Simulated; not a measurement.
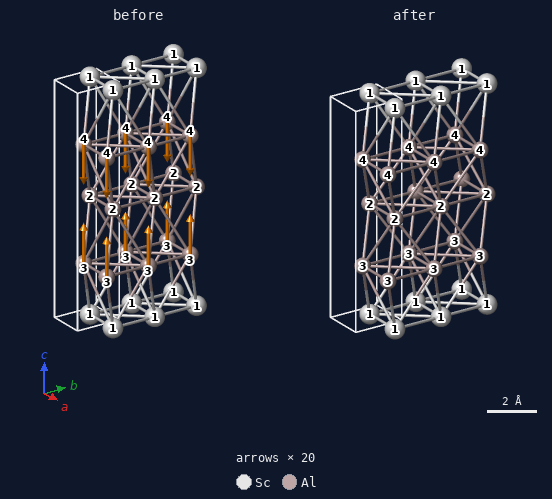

The structure of solid ScAl₃ (a generated structure, set up in P-6m2) (coarse preliminary run) before (left) and after (right) a relaxation, at one scale. The orange arrows give the displacements (the part carried along by the change of the cell is left out), magnified 20 times.

A ball-and-stick model of the cell of the calculation, repeated 2 × 3 × 1 with one cell outlined, seen slightly off an axis.

These are results of DFT PBE, scalar-relativistic, plane waves, PAW, not measurements.

The input:
```yaml
crystal:
  lattice:
    - [2.72856129, 0.0, 0.0]
    - [-1.36428064, 2.36300339, 0.0]
    - [0.0, 0.0, 10.13012921]
  atoms:
    - { symbol: Sc, position: [0.33333333, 0.66666667, 0.0] }
    - { symbol: Al, position: [0.33333333, 0.66666667, 0.5] }
    - { symbol: Al, position: [0.66666667, 0.33333333, 0.25] }
    - { symbol: Al, position: [0.66666667, 0.33333333, 0.75] }
basis:
  ecutwfc: 420
kpoints:
  mp_grid: { grid: [6, 6, 2] }
hamiltonian:
  xc: pbe
scf:
  occupations: { method: gaussian, width: 0.1 }
  lower_state_search: "off"
output:
  forces: true
  stress: true
  eigenvalues: true
relax:
  adjacent_minimum: "off"
  f_tol: 0.04
  max_steps: 70
  cell: { stress_tol: 0.4 }
```

Command:
```bash
dft run input.yaml --threads 1 --pin off --max-ram 2560MiB --backend cpu --events-out ev --progress --plain --runs-dir out
```

Summarise the run.

Answer. The largest moves relative to the cell, 0.086 Å, are those of Al3 and Al4. Al3 goes along +c. Sc stays in place. The drawn cell changes as follows: a = b 2.729 → 3.008 Å (+10.2 %), c 10.130 → 9.415 Å (−7.1 %); the volume changes by +12.9 %. Among the contacts that change: Al2–Al2 2.729 → 3.008 Å, Sc1–Sc1 2.729 → 3.008 Å, Al2–Al3 2.983 → 2.856 Å, Sc1–Al3 2.983 → 2.995 Å. The space group stays P-6m2 (No. 187). Over 4 accepted moves (5 points after the start) the energy falls by 0.810 eV per cell of the calculation. Largest force component: 0.19 eV/Å at the start, 0.019 eV/Å at the end. The pressure goes from 11.69 to 0.15 GPa. The SCF was repeated once at an unchanged geometry on a basis and grid sized afresh for the cell, which shifted the energy by 11.1 meV per cell of the calculation at most.

Limits of the set-up: the k-point mesh may be coarse for a cell with partly filled bands.

Cost: the PBE cell relaxation behind this (4 atoms in its input) took 6.7 s of wall time on one thread of AMD EPYC 7R43 (Zen 3), with a peak memory of 0.4 GiB. The host was shared, so the time is rough. The program was a development build.
